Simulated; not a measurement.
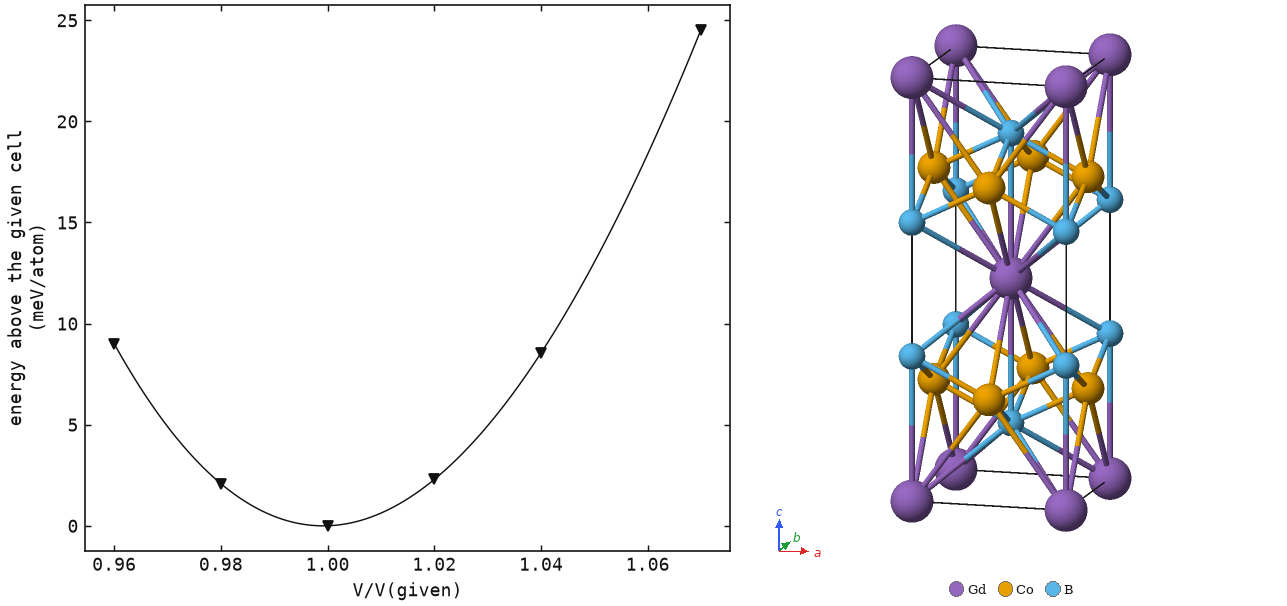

The picture above shows the energy above the given cell against V/V(given) for GdCo₂B₂, space group I4/mmm (No. 139) (cell built by us, not taken from a database). The conventional cell is drawn beside the plot.

Structure:
```yaml
crystal:
  lattice:
    - [-1.77074, 1.77074, 4.78597]
    - [1.77074, -1.77074, 4.78597]
    - [1.77074, 1.77074, -4.78597]
  atoms:
    - { symbol: Gd, position: [0.00000, 0.00000, 0.00000] }
    - { symbol: Co, position: [0.75000, 0.25000, 0.50000] }
    - { symbol: Co, position: [0.25000, 0.75000, 0.50000] }
    - { symbol: B, position: [0.34200, 0.34200, 0.00000] }
    - { symbol: B, position: [0.65800, 0.65800, 0.00000] }
```

How it was computed, with an electronic-structure code: plane-wave density functional theory, PAW datasets, Gaussian smearing 0.05 eV: equation of state, the given cell scaled in volume with shape and atoms relaxed at each volume (as far as symmetry leaves them free); third-order Birch-Murnaghan fit. Level: r2SCAN, collinear spin. The state reached is ferromagnetic.

- PAW set: soft_2
- wave cutoff: 500 eV
- k mesh: 12×12×12
- symmetry use: detected

V(given) is 12.01 Å³/atom.

This calculation gives: equilibrium volume 12.00 Å³/atom and bulk modulus 146 GPa.

Now the level changes from r2SCAN to PBE, Hubbard U_eff: Gd 6 eV, each curve being scaled from that level's own relaxed cell. The second calculation uses wave cutoff 420.0 eV and k mesh 10×10×10. Predict the effect.

The equilibrium volume rises from 12.00 to 12.18 Å³/atom (+1.5 %) and the bulk modulus falls from 146 to 137 GPa (−6.2 %).

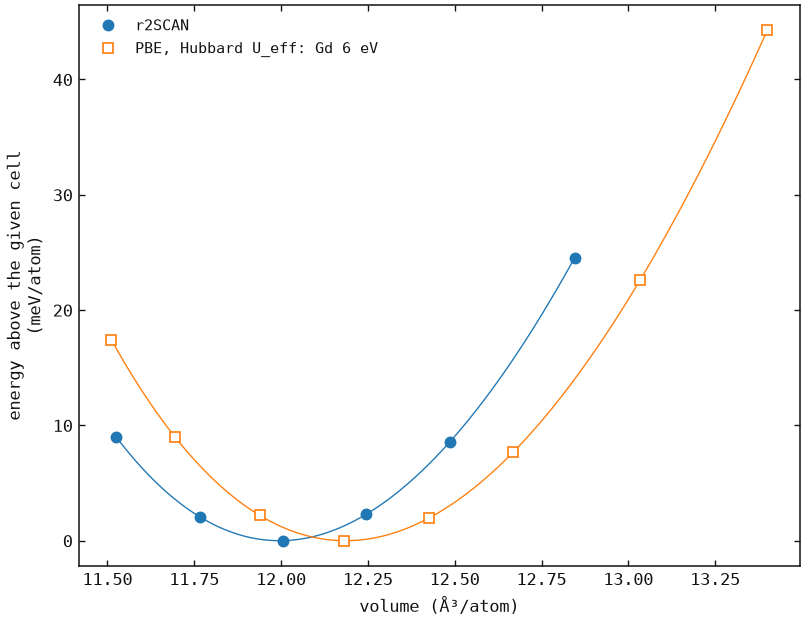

The two results together.

For r2SCAN, limits of the calculation: not tested for a lower state.

For PBE, Hubbard U_eff: Gd 6 eV, limits of the calculation: filled bands differ between k-points; not tested for a lower state; state of the open shells carried from another run.

V0 and the bulk modulus come from third-order Birch–Murnaghan fits.

Cost: 14 of the runs behind this (inputs of 5 atoms) took 39 s to 3.1 min of wall time each (median 55 s), on 4 threads of Arm Neoverse V2. For example: PBE+U fixed-volume relaxation (7 runs), 39 to 59 s each; r2SCAN fixed-volume relaxation (5 runs), 2.3 to 3.1 min each. Launch command: `dft run input.yaml --threads 4 --pin off --max-ram 8192MiB --backend cpu --events-out ev --progress --plain --runs-dir out`. This isn't a like-for-like benchmark. The hosts were shared, so the times are rough. The program was a development build.
